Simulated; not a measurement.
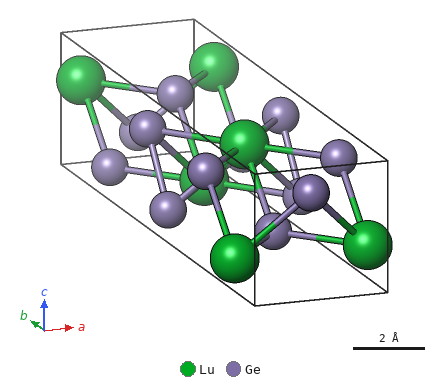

The figure gives a ball-and-stick picture of the atoms, viewed slightly off an axis. The conventional unit cell is outlined; an atom on or near a face, edge or corner is repeated at each equivalent position. Cell: a = 4.01 Å, b = 15.77 Å, c = 3.87 Å, α = 90.00°, β = 90.00°, γ = 90.00°.

The picture shows a generated cell, made by putting these elements into a known structure type (the compound may or may not exist in this form); the geometry isn't optimised. A calculation with the program used it as input.

**Describe the crystal.**

Its composition is LuGe$_{2}$. The symmetry is that of Cmcm (No. 63), on a base-centred orthorhombic lattice. It has 12 atoms to the cell (4 Lu, 8 Ge).

Method: DFT, PAW plane waves, PBE, spin-orbit; a 420 eV plane-wave basis, k-points about 0.32 Å⁻¹ apart, cold smearing of 0.12 eV, no moments seeded, so the run stays non-magnetic, spinor wavefunctions.

**Is the electronic structure metallic or gapped?**

A metal: bands cross the Fermi level.

**What are the atomic charges by Bader's partition?**

Lu +1.46 e; Ge -0.91 to -0.55 e.

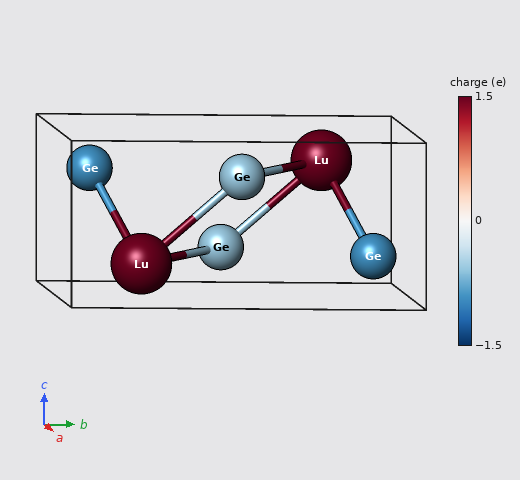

The atoms coloured by those charges. The run's cell of 6 atoms is drawn, so axes and origin can differ from the first picture.

**Is this the optimised geometry for these settings?**

No. The largest force is 0.31 eV/Å, on Ge. The pressure is -0.4 GPa. The stress isn't hydrostatic: its largest component is 1.0 GPa in size.

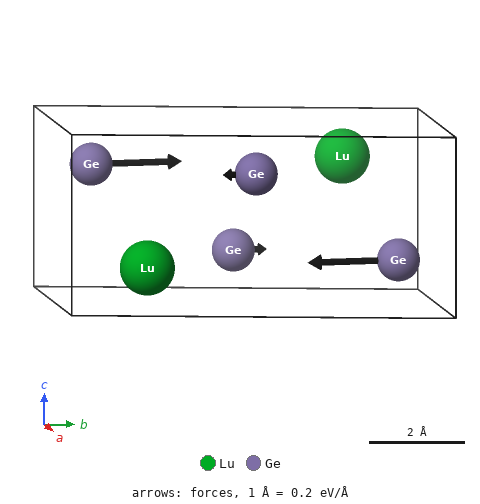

The forces as arrows. The run's cell of 6 atoms is drawn, so axes and origin can differ from the first picture.

Cost: the run behind this (6 atoms in its input) took 4.5 min (wall time) on 2 threads (processor not recorded). The program was a development build.
